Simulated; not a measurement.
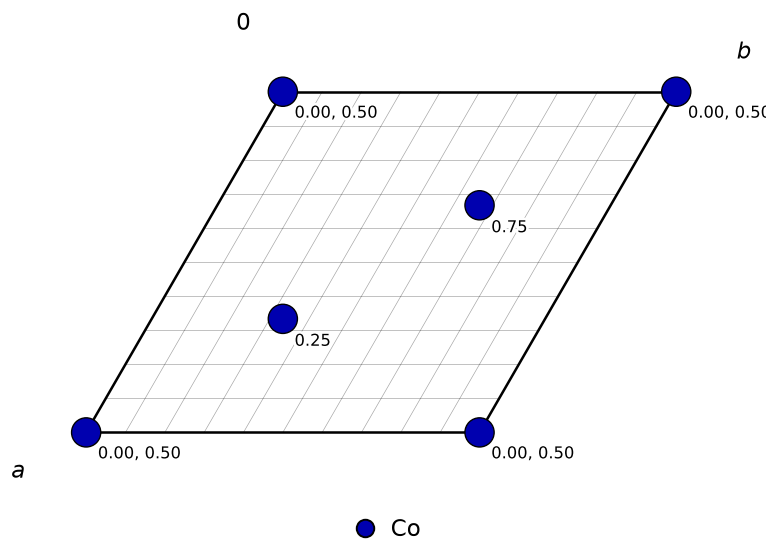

Plan of a unit cell projected along c (a down the page, b across); the numbers are heights as fractions of c, and atoms on the cell's edges are repeated. The grid marks tenths of a and b. Source: the end point of a relaxation with the program, DFT PBE, scalar-relativistic, plane waves, PAW; the starting structure was generated, so it need not be a known form of this composition. The drawing is computed from the coordinates (standard cell, symmetry found to 0.002 Å).

a = 2.494 Å, b = 2.494 Å, c = 8.088 Å, α = 90.00°, β = 90.00°, γ = 120.00°.

Question: What does the cell contain?

Answer: 4 Co: Co, Z = 4.

Question: Give the fractional coordinates of all atoms, to two places.

Answer:
```tsv
atom	x	y	z
Co	0.00	0.00	0.50
Co	0.00	0.00	0.00
Co	0.33	0.67	0.75
Co	0.67	0.33	0.25
```

Cost: the PBE cell relaxation behind this (4 atoms in its input) took 4.7 min (wall time) on one thread (processor not recorded). The program was a development build.
